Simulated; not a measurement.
Input

```
crystal:
  lattice:
    - [3.6255269022, 0.0, 0.0]
    - [-1.8127634511, 3.1397983994, 0.0]
    - [0.0, 0.0, 28.98516208]
  atoms:
    - { symbol: Ge, position: [0.3333333333, 0.6666666667, 0.3105036976] }
    - { symbol: Se, position: [0.6666666667, 0.3333333333, 0.3630044671] }
    - { symbol: Se, position: [0.0, 0.0, 0.258002928] }
  periodic: [true, true, false]
basis:
  ecutwfc: 420
kpoints:
  mp_grid: { grid: [12, 12, 1] }
hamiltonian:
  xc: pbe
scf:
  occupations: { method: gaussian, width: 0.1 }
output:
  forces: true
  stress: true
  eigenvalues: true
  write_density: true
  write_potential: true
  elf: true
  volumetric_format: npy
relax:
  adjacent_minimum: "off"
  f_tol: 0.005
  max_steps: 80
  cell: { stress_2d_tol: 0.02 }
```

Launched as:

```sh
dft run input.yaml --threads 4 --pin off --max-ram 11264MiB --backend cpu --events-out ev --progress --plain --runs-dir out
```

Theory: DFT PBE, scalar-relativistic, plane waves, PAW.

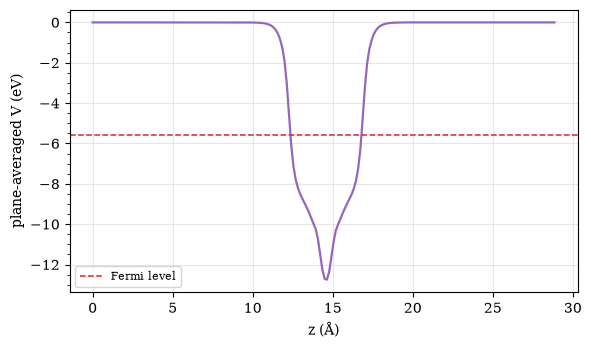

GeSe₂ (slab). Plane average of the electrostatic potential (local pseudopotential plus Hartree) felt by an electron across the slab.

In a PAW calculation such maps are meaningful between the atoms, not at the nuclei.

What is the work function?

The potential is flat in the vacuum, 5.60 eV above the Fermi level; this is the work function, the same on both faces.

What are the slab's thickness and the vacuum gap?

The outermost nuclei are 3.0 Å apart, in 3 atomic planes; the empty part of the cell is 26.0 Å wide.

Run time: a run of the PBE cell relaxation behind this (3 atoms in its input) took 8.3 s on 4 threads of Intel Xeon 6975P-C (Granite Rapids), with a peak memory of 0.8 GiB. The host was shared, so the time is rough. The program was a development build.
